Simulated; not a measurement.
System: AlInAs2 (ordered alloy on zincblende lattice), space group R3m, 4 atoms in the primitive cell, relaxed with r2SCAN; a = 4.163 Å, c = 20.421 Å (hexagonal axes). Starting point: PBE, built-in PAW set soft_1, no spin polarisation, no spin-orbit coupling, 4×4×4 k mesh, 420 eV cutoff, fixed occupations. Many-body step: G0W0 with empty bands 304, screening cutoff 120 eV and frequency treatment contour deformation.

In PBE the smallest gap over these k points is 0.55 eV, with direct gaps of 0.55 eV at Γ, 1.72 eV at Z and 2.05 eV at F.

**What does G0W0 give?**

Over the k points that were corrected, the smallest gap goes from 0.55 eV in PBE (direct at Γ) to 1.20 eV in G0W0 (direct at Γ), a change of +0.65 eV (+119 %). Counted from the valence top, the lowest empty level moves by +0.65 eV at Γ, +0.62 eV at Z and +0.48 eV at F; over the 6 points that were corrected the shifts run from +0.45 to +0.65 eV: a spread of 0.20 eV on a mean of 0.56 eV, so one scissor shift doesn't describe this level. Only two empty levels a point were corrected, so a higher one could drop under them. Down to 1.9 eV under the top, the filled levels drop by about 0.03 eV more for each eV of depth, so the valence band is stretched by about 3 %.

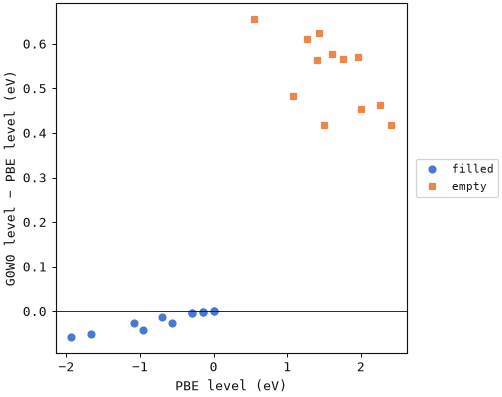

Change of each level from PBE to G0W0 against its PBE energy, both sets counted from their own valence top.

| k point | PBE direct gap (eV) | G0W0 direct gap (eV) |
| --- | --- | --- |
| Γ | 0.55 | 1.20 |
| Z | 1.72 | 2.35 |
| F | 2.05 | 2.57 |

The k mesh is coarse (spacing up to 0.44 Å⁻¹), so the values aren't converged. The filled d shell of In makes such GW gaps lie low. The GW screening of so narrow a gap isn't settled on this k mesh. Spin-orbit coupling is left out, which matters for In and As. The cell was built by a generator and needn't be a form met in nature. Bands, cutoffs and mesh are finite, so these values aren't at the basis limit.

Time and hardware: the run behind this (4 atoms in its input) took 14 min of wall time on 2 threads of Arm Neoverse N1, with a peak memory of 1 GiB. Command: `dft run input.yaml --threads 2 --pin off --max-ram 2211MiB --backend cpu --events-out ev --progress --plain --runs-dir out`. The host was shared with other jobs. The program was a development build.
